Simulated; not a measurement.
System: Pb, space group P6_3/mmc (No. 194).

The given structure:
```yaml
crystal:
  lattice:
    - [3.68292, 0.00000, 0.00000]
    - [-1.84146, 3.18950, 0.00000]
    - [0.00000, 0.00000, 11.84379]
  atoms:
    - { symbol: Pb, position: [0.00000, 0.00000, 0.00000] }
    - { symbol: Pb, position: [0.00000, 0.00000, 0.50000] }
    - { symbol: Pb, position: [0.33333, 0.66667, 0.25000] }
    - { symbol: Pb, position: [0.66667, 0.33333, 0.75000] }
```

Input of one of the runs behind the figure:
```
crystal:
  lattice:
    - [3.6331409908, 0.0, 0.0]
    - [-1.8165704954, 3.1463923935, 0.0]
    - [0.0, 0.0, 11.6837174271]
  atoms:
    - { symbol: Pb, position: [1.0, 0.0, 0.0] }
    - { symbol: Pb, position: [1.0, 0.0, 0.5] }
    - { symbol: Pb, position: [0.3333333333, 0.6666666667, 0.25] }
    - { symbol: Pb, position: [0.6666666667, 0.3333333333, 0.75] }
hamiltonian:
  xc: blyp
  pseudopotentials:
    kind: paw
    paw:
      Pb: "pseudopotentials/Pb.paw"
basis:
  ecutwfc: 420
  fft_grid_basis: typed
kpoints:
  mp_grid: { grid: [13, 13, 4], shift: [0, 0, 0] }
magnetization:
  spin_polarized: false
scf:
  occupations: { method: fermi_dirac, width: 0.1 }
output:
  stress: true
```

How it was computed, with an electronic-structure code: plane-wave DFT, scalar-relativistic PAW made under PBE with cores redone for the functional, no dispersion; the given relaxed cell is scaled uniformly, energy at zero smearing counts from the unscaled cell, pressure at the given Fermi-Dirac smearing is positive in compression. Level: BLYP, no spin polarisation.

- wave cutoff: 420 eV
- smearing width: 0.1 eV
- k mesh: 13×13×4

V(given) is 34.78 Å³/atom.

Describe the result: the energy change per atom and pressure against V/V(given). The V/V(given) takes the values 0.88, 0.92, 0.96, 1.00, 1.04, 1.08, 1.12.

A third-order Birch–Murnaghan fit gives V0 = 34.78 Å³/atom, B0 = 31.8 GPa and B′ = 4.7. The energy change per atom is 63.48 meV at V/V(given) 0.88 and 40.06 meV at 1.12; the lowest computed point is at V/V(given) 1.00 (0.00 meV), and no other minimum shows. The pressure falls from 5.52 GPa at V/V(given) 0.88 to −2.72 GPa at 1.12, and changes sign near 1.00.

```tsv
V/V(given)	energy change per atom (meV)	pressure (GPa)
0.88	63.48	5.52
0.92	25.94	3.25
0.96	6.00	1.46
1.00	0.00	0.03
1.04	5.11	-1.10
1.08	19.07	-2.00
1.12	40.06	-2.72
```

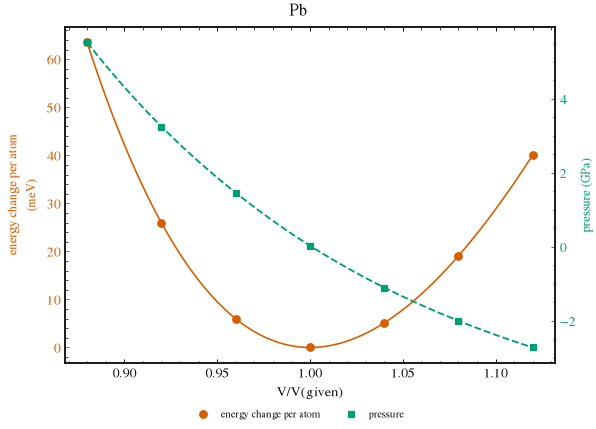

Cost: 7 timed runs behind this (BLYP equation of state; inputs of 4 atoms) took 9.1 to 13 s of wall time each (median 11 s), on 2 threads (processor not recorded). The program was a development build.
